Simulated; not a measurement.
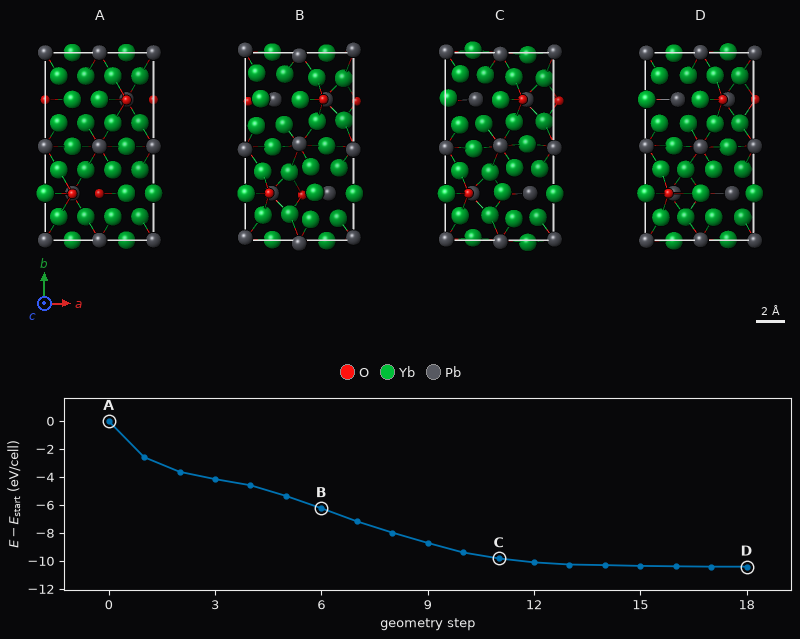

Frames of a relaxation of a defect cell of composition Yb₃PbO, marked on the history of the run. The picture is a ball-and-stick view of the larger cell on standard axes (2 times the calculation's cell) (origin shifted), seen along the c axis.

Atoms near the defect were shaken at random by about 0.03 Å in each direction, so part of the fall in energy undoes that.

Theory: DFT r2SCAN, scalar-relativistic, plane waves, PAW.

Input file:
```yaml
crystal:
  lattice:
    - [-4.7885132921, 4.7885132921, 4.7885132921]
    - [4.7885132921, -4.7885132921, 4.7885132921]
    - [4.7885132921, 4.7885132921, -4.7885132921]
  atoms:
    - { symbol: O, position: [0.5029849091, 0.2405760957, 0.2505442488] }
    - { symbol: Yb, position: [0.0, 0.75, 0.25] }
    - { symbol: Yb, position: [0.0, 0.25, 0.75] }
    - { symbol: Yb, position: [0.5, 0.75, 0.75] }
    - { symbol: Yb, position: [0.75, 0.5, 0.75] }
    - { symbol: Yb, position: [0.25, 0.0, 0.75] }
    - { symbol: Yb, position: [0.25, 0.5, 0.25] }
    - { symbol: Yb, position: [0.75, 0.0, 0.25] }
    - { symbol: Yb, position: [0.75, 0.75, 0.5] }
    - { symbol: Yb, position: [0.25, 0.25, 0.5] }
    - { symbol: Yb, position: [0.25, 0.75, 0.0] }
    - { symbol: Yb, position: [0.75, 0.25, 0.0] }
    - { symbol: Pb, position: [0.0, 0.5, 0.5] }
    - { symbol: Pb, position: [0.5, 0.0, 0.5] }
    - { symbol: Pb, position: [0.5, 0.5, 0.0] }
    - { symbol: Pb, position: [0.0, 0.0, 0.0] }
    - { symbol: Yb, position: [0.500356187, 0.5004846677, 0.500342157] }
    - { symbol: O, position: [0.0, 0.0, 0.5] }
    - { symbol: O, position: [0.0, 0.5, 0.0] }
    - { symbol: O, position: [0.5055808103, 0.0009903104, 0.0032138224] }
basis:
  ecutwfc: 500
  xc_grid: 3
kpoints:
  mp_grid: { grid: [3, 3, 3], shift: [0.0, 0.0, 0.0] }
hamiltonian:
  xc: r2scan
scf:
  occupations: { method: gaussian, width: 0.05 }
output:
  forces: true
  stress: false
  eigenvalues: true
  write_density: true
  write_potential: true
  elf: true
  volumetric_format: npy
relax:
  adjacent_minimum: "off"
  f_tol: 0.03
  max_steps: 40
```

Run as
```bash
dft run input.yaml --threads 8 --pin off --max-ram 14336MiB --backend cpu --events-out ev --progress --plain --runs-dir out
```

### Describe the path.

The largest move is that of Yb17, 2.27 Å along −a. By element the largest moves are Yb 2.27 Å, O 1.97 Å, Pb 0.43 Å. The lattice vectors keep their values. Near-neighbour distances that change, for instance: Yb4–Yb17 2.392 → 4.823 Å, Yb17–O20 4.798 → 2.596 Å, Yb6–Yb17 5.356 → 3.367 Å, Yb12–Yb17 5.355 → 3.368 Å. New near contacts form, among them: O1–Pb14 (3.32 → 2.31 Å), O1–Yb11 (3.32 → 2.12 Å), O1–Yb8 (3.30 → 2.12 Å), Yb17–O20 (4.80 → 2.60 Å). Bond angles that change, for instance: Yb6–O20–Yb8 179.2° → 164.9°, Yb11–O20–Yb12 178.2° → 164.9°, Yb6–O20–Yb12 89.5° → 102.7°. The energy falls by 10.403 eV per cell of the calculation in 18 geometry steps. The largest force component goes from 3.9 to 0.016 eV/Å. Cost: 19 min on 8 threads of Intel(R) Xeon(R) 6975P-C (Granite Rapids) (shared host), peak memory 5.9 GiB. From step 0 to 6: Yb17 moves most (0.88 Å), energy −6.228 eV per cell of the calculation. From step 6 to 11: Yb17 moves most (0.96 Å), energy −3.584 eV per cell of the calculation. From step 11 to 18: O1 moves most (0.89 Å), energy −0.591 eV per cell of the calculation.

```tsv
step	E − E(0), meV/atom	largest force component, eV/Å
0	0.00	3.9067
1	-129.01	3.0604
2	-181.23	3.6682
3	-207.40	0.8472
4	-229.34	1.2108
5	-267.33	1.8198
6	-311.41	2.2101
7	-358.14	2.5903
8	-398.32	2.1342
9	-435.21	1.9630
10	-469.40	1.4813
11	-490.60	0.8909
12	-504.73	0.5805
13	-512.48	0.2442
14	-514.62	0.1188
15	-517.39	0.1349
16	-518.84	0.2356
17	-520.09	0.0516
18	-520.16	0.0164
```

Limits of the set-up: the periodic images lie only 8.3 Å apart, so the values are limited by the cell's size; 4f states are treated without a Hubbard U.
